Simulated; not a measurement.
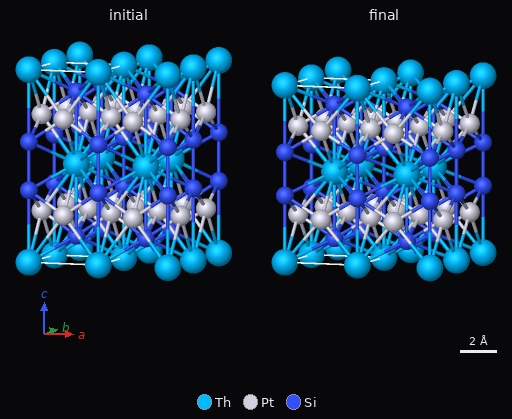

The structure of solid ThSi₂Pt₂ (built on the ThCr2Si2 type) (coarse preliminary run) before (left) and after (right) a relaxation, at one scale.

Style: ball-and-stick. Shown: the conventional cell (2 times the calculation's cell), repeated 2 × 2 × 1 with one cell outlined, slightly off an axis. Lengths and directions refer to the drawn axes.

Theory: DFT PBE, scalar-relativistic, plane waves, PAW. Settings: plane-wave cutoff 420 eV; k-point mesh 6 × 6 × 6; occupations gaussian; smearing width 0.05 eV; no spin polarisation; cell relaxed at fixed volume; force threshold 0.04 eV/Å; at most 40 steps.

What changed between the two?

The largest moves relative to the cell, 0.035 Å, are those of Si atoms. Pt and Th stay in place. The drawn cell changes at constant volume: a = b 4.180 → 4.362 Å (+4.4 %), c 10.948 → 10.054 Å (−8.2 %). Near-neighbour distances that change, for instance: Si–Th 4.094 → 3.796 Å, Si–Si 2.759 → 2.463 Å, Pt–Th 3.444 → 3.328 Å, Si–Th 3.262 → 3.321 Å. The space group stays I4/mmm (No. 139). The energy falls by 67.9 meV per atom in 3 accepted moves (4 points after the start). The largest force component goes from 0.73 to 0.035 eV/Å. The pressure goes from −5.93 to −7.15 GPa. At 1 point the geometry stayed and the basis and grid were re-selected for the new cell (energy shift of 0.1 meV per atom at most each time).

Cost: the PBE fixed-volume relaxation behind this (5 atoms in its input) took 10 s (wall time) on 4 threads of Arm Neoverse V1, with a peak memory of 0.49 GiB. Launch command: `dft run input.yaml --threads 4 --pin off --max-ram 8192MiB --backend cpu --events-out ev --progress --plain --runs-dir out`. The host was shared with other jobs. The program was a development build.
